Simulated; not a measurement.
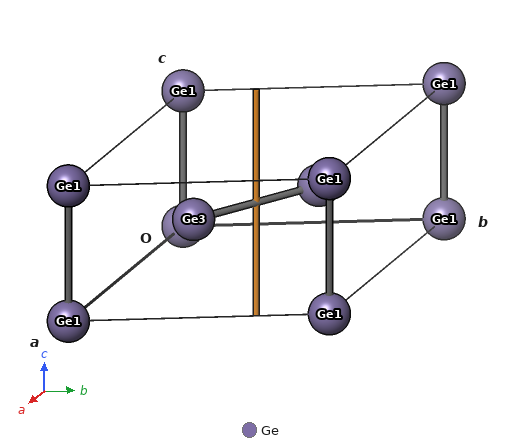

Crystal: Ge, the input geometry of an electronic-structure calculation (not necessarily at equilibrium); the starting structure was generated, so it need not be a known form of this composition. The coloured rod is the axis of a symmetry operation of the crystal. Geometry calculated from the standardised cell; symmetry tolerance 0.002 Å.

a = 4.795 Å, b = 4.795 Å, c = 2.709 Å, α = 90.00°, β = 90.00°, γ = 120.00°.

```json
{"atom": "Ge1", "x": "0.0000", "y": "0.0000", "z": "0.0000"}
{"atom": "Ge2", "x": "0.3333", "y": "0.6667", "z": "0.5000"}
{"atom": "Ge3", "x": "0.6667", "y": "0.3333", "z": "0.5000"}
```

Take the operation x, y, z → −x+1, −y+1, z.

Q: What kind of operation is it, and where does it lie?

A: It is a 2-fold rotation, about the line along [0 0 1] through (1/2, 1/2, 1/2).

Q: Onto which atom does it carry each atom (up to whole multiples of a, b and c)?

A: Ge1 → Ge1, Ge2 → Ge3, Ge3 → Ge2.

Q: What is the crystal's space group?

A: No. 191, P6/mmm.

Run time: the calculation behind this (3 atoms in its input) took 4.4 s of wall time on 2 threads of Arm Neoverse V1. The host was shared, so the time is rough. The program was a development build.
